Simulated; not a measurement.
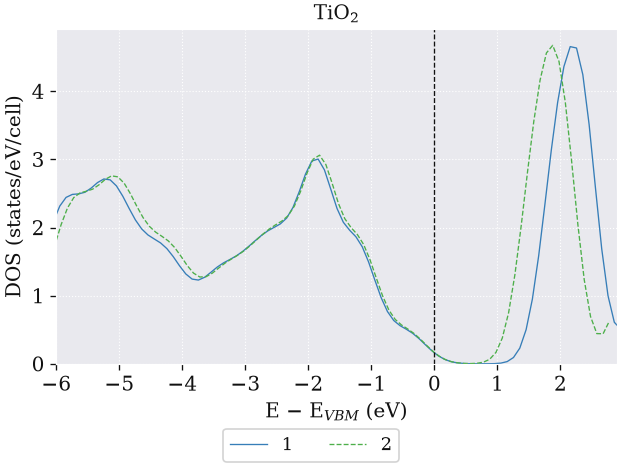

Total densities of states of TiO2 (fluorite type before straining), space group Immm (No. 71), 3 atoms in the primitive cell, relaxed with r2SCAN, then under −3.38 % shear xy strain (a = 3.39 Å, b = 3.39 Å, c = 3.33 Å, α = 60.56°, β = 60.56°, γ = 61.12°), by two methods on the same cell. The DOS curves are built from the levels of the k mesh with Gaussians 0.55 eV wide, which also blur the band edges; ripples of that width can come from the mesh. Each is counted from its own valence-band top.

### Which curve is which? The methods: r2SCAN, PBE.

1 is r2SCAN; 2 is PBE. r2SCAN gives a gap of 1.51 eV and PBE gives a gap of 1.15 eV.

Settings. r2SCAN: built-in PAW set, no spin polarisation, no spin-orbit coupling, 10×10×10 k mesh, 500 eV cutoff, fixed occupations. PBE: built-in PAW set, no spin polarisation, no spin-orbit coupling, 10×10×10 k mesh, 420 eV cutoff, Fermi-Dirac smearing of 0.02 eV.

Gaps are the smallest over all k points computed. The cell is at 6 GPa in PBE and 0 GPa in r2SCAN. LDA, GGA and most meta-GGA functionals understate gaps. The cell was built by a generator and needn't be a form met in nature. r2SCAN: the PAW data sets were made with another functional.

Wall-clock times with 3 atoms in the input: PBE single point, 1.1 s; r2SCAN single point, 2.9 s. They ran on 4 threads (processor not recorded). The times give a sense of scale, and aren't a controlled comparison. The program was a development build.
